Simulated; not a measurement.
**P: density, localisation and related maps**

Input file:

```
crystal:
  lattice:
    - [-1.5424789088, 1.5424789088, 1.5424789088]
    - [1.5424789088, -1.5424789088, 1.5424789088]
    - [1.5424789088, 1.5424789088, -1.5424789088]
  atoms:
    - { symbol: P, position: [0.0, 0.0, 0.0] }
hamiltonian:
  xc: lda
  pseudopotentials:
    kind: paw
    paw:
      P: "pseudopotentials/P.paw"
basis:
  ecutwfc: 420
  fft_grid_basis: typed
kpoints:
  mp_grid: { grid: [16, 16, 16], shift: [0, 0, 0] }
magnetization:
  spin_polarized: false
scf:
  occupations: { method: fermi_dirac, width: 0.1 }
  lower_state_search: "off"
output:
  stress: true
  write_density: true
  write_potential: true
  elf: true
  volumetric_format: npy
```

Below, planes, directions and counts refer to the conventional cell (a = 3.08 Å, b = 3.08 Å, c = 3.08 Å, α = 90.00°, β = 90.00°, γ = 90.00°).

Space group Im-3m; set up as P, bcc; a generated structure, not necessarily the stable one; changed on purpose from its base cell (volume × 1.08); computed pressure about −7 GPa in this cell; computed without spin polarisation.

Computed with an electronic-structure code, DFT, LDA (PW92), plane waves (420 eV) with PAW, scalar-relativistic.

The density is the valence pseudo-density of a PAW calculation; it isn't the true density close to the nuclei.

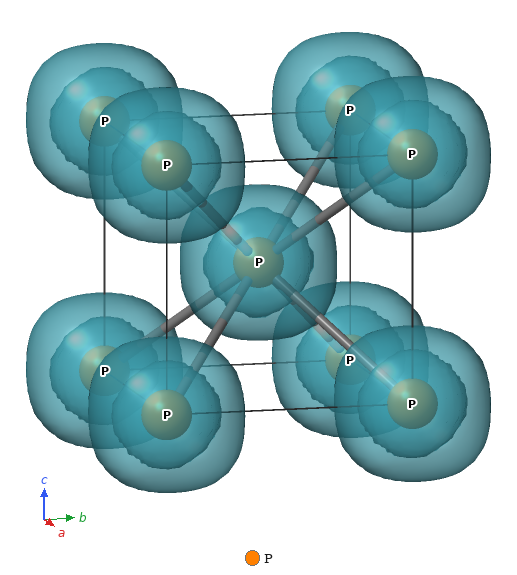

Figure 1. Isosurface of the ELF at 0.7 (cyan), seen slightly off an axis. Core shells and regions of very low density are left out. Sticks mark near contacts.

**Describe the localisation domains.**

The surface consists of two regions wrapped around P (the valence shell of each), counted in one cell of 2 atoms. Any copies at cell faces, edges or corners count once. Along the contacts the grid gives the following. P–P (2.67 Å): the ELF peaks at about 0.80 in the valence shell of P, 0.8 Å from its nucleus, and drops to about 0.55 between the two atoms.

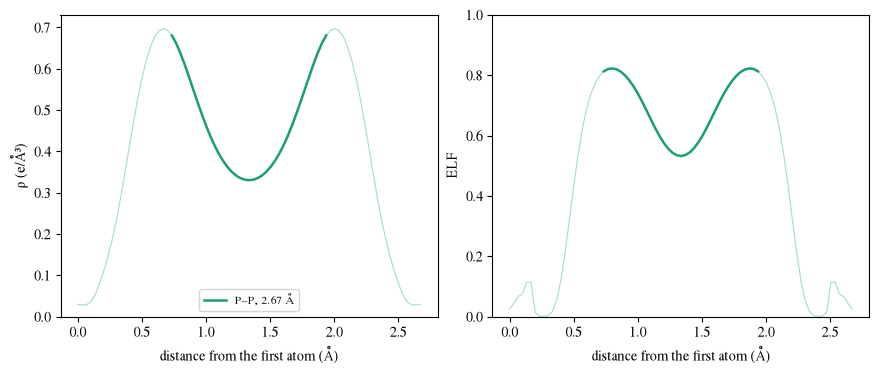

Figure 2. Valence electron density and ELF along straight lines between neighbouring atoms. Thin, pale parts lie inside the atomic spheres.

**What can be read from the curves?**

P–P (2.67 Å): ρ is about 0.33 e/Å³ halfway; the ELF peaks at about 0.80 in the valence shell of P, 0.8 Å from its nucleus, and drops to about 0.55 between the two atoms.

**Does the calculation give a band gap?**

It has no gap at the Fermi level in this calculation.

The run behind this took 1.2 s of wall time on 2 threads (processor not recorded). The program was a development build.
